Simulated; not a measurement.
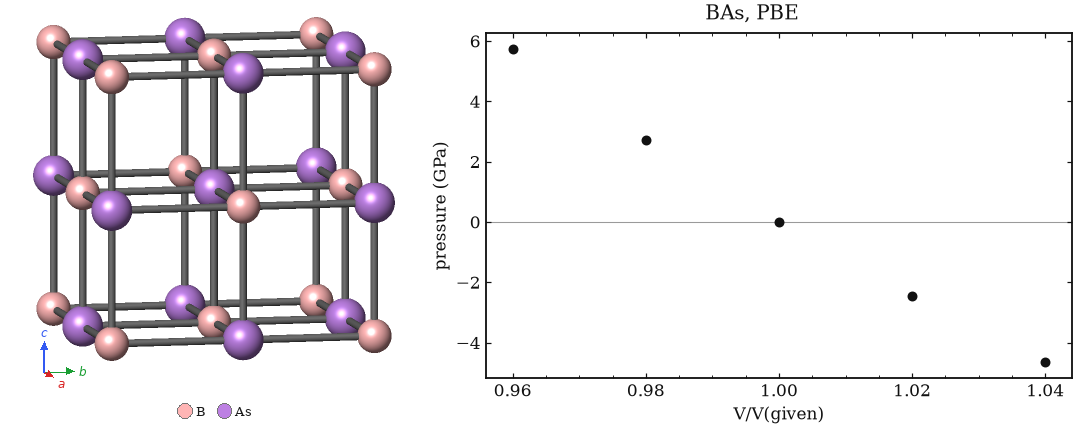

How it was computed, with an electronic-structure code: periodic Kohn-Sham DFT of a crystal at fixed atoms, scaled to the stated factor times the given cell; pressure positive in compression. Level: PBE.

| setting | value |
| --- | --- |
| method | frozen-core PAW |
| relativity | scalar |
| k mesh | 14×14×14 |
| occupations | Fermi–Dirac |
| smearing width | 0.05 eV |
| wave cutoff | 420 eV |
| PAW set | soft_2 |

Cell as given: a = 3.262 Å, b = 3.262 Å, c = 3.262 Å, α = 60.00°, β = 60.00°, γ = 60.00°; 2 atoms.

Figure. Pressure against V/V(given) for BAs, space group Fm-3m (No. 225) (cell built by us, not taken from a database). The conventional cell is drawn beside the plot.

V(given) is 12.28 Å³/atom.

The pressure falls from 5.7 GPa at V/V(given) 0.96 to −4.7 GPa at 1.04, and changes sign near 1.00. The volume at zero pressure from a fit of the pressures is 12.3 Å³/atom. The bulk modulus from that fit is 129 GPa.

One of the inputs:
```
crystal:
  lattice:
    - [0.0, 2.3068473379, 2.3068473379]
    - [2.3068473379, 0.0, 2.3068473379]
    - [2.3068473379, 2.3068473379, 0.0]
  atoms:
    - { symbol: B, position: [0.0, 0.0, 0.0] }
    - { symbol: As, position: [0.5, 0.5, 0.5] }
kpoints:
  mp_grid: { grid: [14, 14, 14] }
  band_path:
    path:
      - [0.0, 0.0, 0.0]
      - [0.5, 0.0, 0.5]
      - [0.625, 0.25, 0.625]
      - [0.375, 0.375, 0.75]
      - [0.0, 0.0, 0.0]
      - [0.5, 0.5, 0.5]
      - [0.5, 0.25, 0.75]
      - [0.5, 0.0, 0.5]
    npoints: 8
scf:
  occupations: { method: fermi_dirac, width: 0.05 }
hamiltonian:
  xc: pbe
  pseudopotentials: { kind: paw }
output:
  forces: true
  stress: true
  eigenvalues: true
  efg: { contact_densities: true }
  populations: true
  bader: true
  dos: { projected: true, de: 0.2, e_range: [-14, 8] }
  write_density: true
  write_potential: true
  elf: true
  volumetric_format: npy
```

Command:
```bash
dft run input.yaml --threads 1 --pin off --max-ram 2048MiB --backend cpu --events-out ev --progress --plain --runs-dir out
```

Cost: 5 timed runs behind this (inputs of 2 atoms) took 2.3 to 16 s of wall time each (median 2.4 s), on one thread (processor not recorded). The program was a development build.
